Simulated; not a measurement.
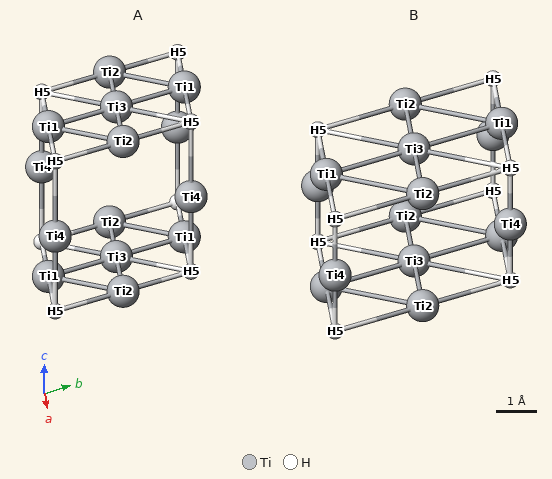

Two geometries of solid Ti₄H (a generated structure, set up in P6/mmm) (coarse preliminary run), drawn at one scale. One is the start of a relaxation, the other its converged end. The picture is a ball-and-stick view of the cell of the calculation, seen from a free direction.

These are results of DFT PBE, scalar-relativistic, plane waves, PAW, not measurements. Settings: plane-wave cutoff 420 eV; k-point mesh 6 × 6 × 4; occupations gaussian; smearing width 0.1 eV; no spin polarisation; cell and atoms relaxed; force threshold 0.04 eV/Å; at most 70 steps.

Question: Which one is relaxed?

Answer: Structure B is the relaxed one. After 12 accepted moves (14 points after the start) the energy has fallen by 1172 meV per atom. All forces vanish by symmetry, so only the cell relaxes. Pressure: 43.20 GPa at the start and 0.06 GPa at the end. The SCF was repeated twice at an unchanged geometry on a basis and grid sized afresh for the cell, which shifted the energy by 78.6 meV per atom at most. No atom moves by more than 0.005 Å relative to the cell. Cell: a = b 4.153 → 5.357 Å (+29.0 %), c 4.151 → 3.105 Å (−25.2 %). Volume +24.4 %. Near-neighbour distances that change, for instance: Ti1–Ti1 4.151 → 3.105 Å, Ti1–Ti2 2.076 → 2.678 Å, Ti1–H5 2.076 → 2.678 Å, Ti4–H5 2.076 → 1.553 Å. The space group stays P6/mmm (No. 191).

Limits of the set-up: the k-point mesh may be coarse for a cell with partly filled bands.

The PBE cell relaxation behind this (5 atoms in its input) took 56 s of wall time on one thread of Intel Xeon at 2.7 GHz, with a peak memory of 0.39 GiB. The command was `dft run input.yaml --threads 1 --pin off --max-ram 2560MiB --backend cpu --events-out ev --progress --plain --runs-dir out`. The host was shared with other jobs. The program was a development build.
